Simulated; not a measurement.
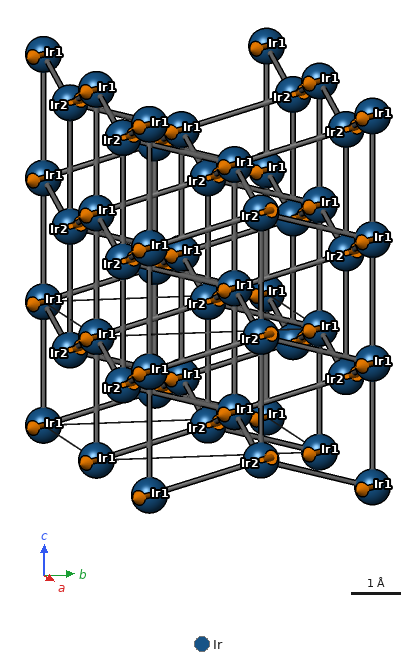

This is a relaxation of solid Ir (a generated structure, set up in I4_1/amd). The starting structure is drawn; orange arrows show the displacements (the part carried along by the change of the cell is left out), magnified 5 times.

A ball-and-stick model of the conventional cell (2 times the calculation's cell), repeated 2 × 1 × 3 with one cell outlined, seen slightly off an axis. Lengths and directions refer to the drawn axes.

Phase: beta-Sn type.

Theory: DFT, LDA (PW92), plane waves (420 eV) with PAW, scalar-relativistic.

Input
```yaml
crystal:
  lattice:
    - [-2.3872555793, 2.3872555793, 1.3034415463]
    - [2.3872555793, -2.3872555793, 1.3034415463]
    - [2.3872555793, 2.3872555793, -1.3034415463]
  atoms:
    - { symbol: Ir, position: [0.0, 0.0, 0.0] }
    - { symbol: Ir, position: [0.75, 0.25, 0.5] }
hamiltonian:
  xc: lda
  pseudopotentials:
    kind: paw
    paw:
      Ir: "pseudopotentials/Ir.paw"
basis:
  ecutwfc: 420
  fft_grid_basis: typed
kpoints:
  mp_grid: { grid: [14, 14, 9], shift: [0, 0, 0] }
magnetization:
  spin_polarized: false
scf:
  occupations: { method: fermi_dirac, width: 0.1 }
relax:
  max_steps: 60
  f_tol: 0.01
  cell: {}
```

### What did the optimiser do to the structure, and how much energy did it gain?

After 18 accepted moves (20 points after the start) the energy has fallen by 0.614 eV per cell of the calculation. The largest force component goes from 0.0034 to under 0.0001 eV/Å. The pressure goes from 12.78 to 0.00 GPa. At 2 points the geometry stayed and the basis and grid were re-selected for the new cell (energy shift of 50.9 meV per cell of the calculation at most each time). The largest moves relative to the cell, 0.14 Å, are those of Ir1 and Ir2. Ir1 goes along [1 −1 0]. Cell: a = b 4.775 → 4.967 Å (+4.0 %), c 2.607 → 2.636 Å (+1.1 %), α 90.0° → 105.4°, β 90.0° → 105.4°, γ 90.0° → 80.8°. Volume +1.2 %. Some distances before and after: Ir1–Ir2 3.086 → 2.577 Å, Ir1–Ir2 (another image) 2.475 → 2.593 Å, Ir1–Ir1 2.607 → 2.636 Å. Bond angles that change, for instance: Ir2–Ir1–Ir2 94.0° → 118.0°, Ir1–Ir1–Ir2 105.3° → 120.8°, Ir1–Ir1–Ir2 74.7° → 59.2°. The space group (tolerance 0.01 Å) goes from I4_1/amd (No. 141) to Cmcm (No. 63). The program noted that a PAW file was made for another functional than the run's. The run took 110 s on 2 threads of Arm Neoverse V2, with other jobs on the host, peak memory 0.51 GiB.
